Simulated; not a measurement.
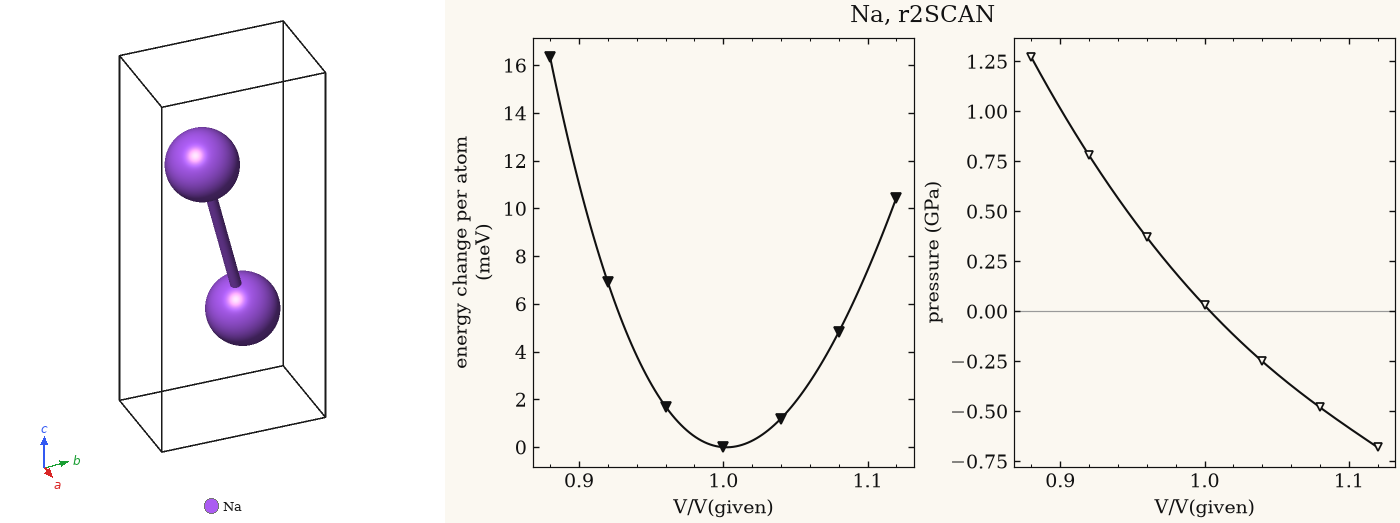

Figure. Energy change per atom and pressure against V/V(given) for Na, space group P6_3/mmc (No. 194). The conventional cell is drawn beside the plot.

V(given) is 37.71 Å³/atom.

A third-order Birch–Murnaghan fit gives V0 = 37.79 Å³/atom, B0 = 7.63 GPa and B′ = 3.6. The energy change per atom is 16.33 meV at V/V(given) 0.88 and 10.45 meV at 1.12; the lowest computed point is at V/V(given) 1.00 (0.00 meV), and no other minimum shows. The pressure falls from 1.27 GPa at V/V(given) 0.88 to −0.68 GPa at 1.12, and changes sign near 1.00.

Calculation: plane-wave DFT, scalar-relativistic PAW made under PBE with cores redone for the functional, no dispersion; the given relaxed cell is scaled uniformly, energy at zero smearing counts from the unscaled cell, pressure at the given Fermi-Dirac smearing is positive in compression. Level: r2SCAN, no spin polarisation.

```tsv
setting	value
wave cutoff	500 eV
smearing width	0.1 eV
k mesh	11×11×6
```

The given structure:
```
Na
1.0
     3.76404    0.00000    0.00000
    -1.88202    3.25976    0.00000
     0.00000    0.00000    6.14668
Na
2
Cartesian
  0.0000 2.1732 1.5367
  1.8820 1.0866 4.6100
```

Run times: 7 timed runs behind this (r2SCAN equation of state; inputs of 2 atoms) took 9.3 to 13 s of wall time each (median 12 s), on one thread of Intel Xeon Platinum 8259CL (Skylake/Cascade Lake). The hosts were shared with other jobs. The program was a development build.
